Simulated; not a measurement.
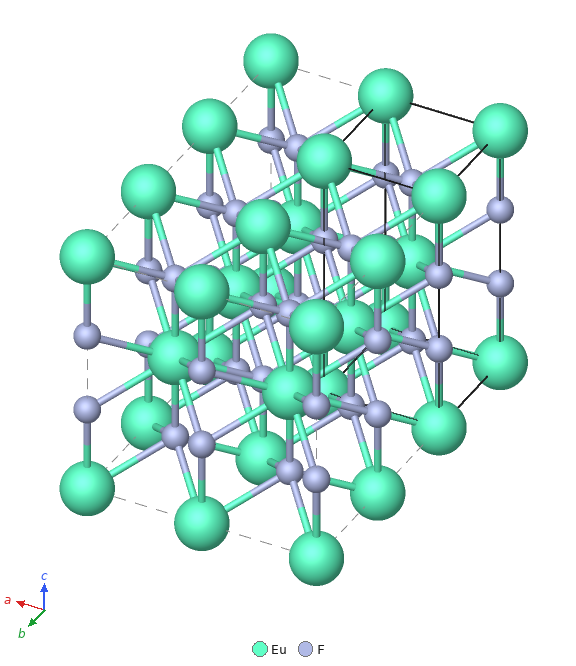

Shown here is a ball-and-stick view of the crystal, taken from a general direction. The drawing covers 2×3×1 cells, and the solid lines enclose one conventional unit cell.

EuF₂, space group I4/mmm (No. 139), a = 3.45 Å, b = 3.45 Å, c = 7.47 Å, α = 90.00°, β = 90.00°, γ = 90.00°.

The numbers come from DFT PBE+U, scalar-relativistic, plane waves, PAW, using plane-wave cutoff 420 eV, k-points about 0.20 Å⁻¹ apart, Gaussian smearing of 0.05 eV, U_eff = 6.00 eV on Eu f, collinear spins. The state is antiferromagnetic, in a cell of 6 atoms.

Question: Is the electronic structure metallic or gapped?

Answer: A semiconductor at this level, with a gap of 2.23 eV on the k-mesh (the true edges may lie between mesh points, so the gap can be somewhat smaller).

Question: State the hydrostatic pressure.

Answer: The computed pressure is 0.1 GPa, close to zero.

Provenance: a structure type filled with these elements by a generator (whether the compound takes this form wasn't checked). Earlier steps of the study, as a rule a relaxation of our own, may have changed the cell and positions, so they can lie some per cent off the listed ones. A calculation with the program used it as input.

Time and hardware: the run behind this (6 atoms in its input, 3 SCF iterations) needed 15 s of wall time on 2 threads of Arm Neoverse V2, with a peak memory of 0.75 GiB. Command: `dft run input.yaml --threads 2 --pin off --max-ram 2662MiB --backend cpu --events-out ev --progress --plain --runs-dir out`. The host was shared with other jobs. The program was a development build.
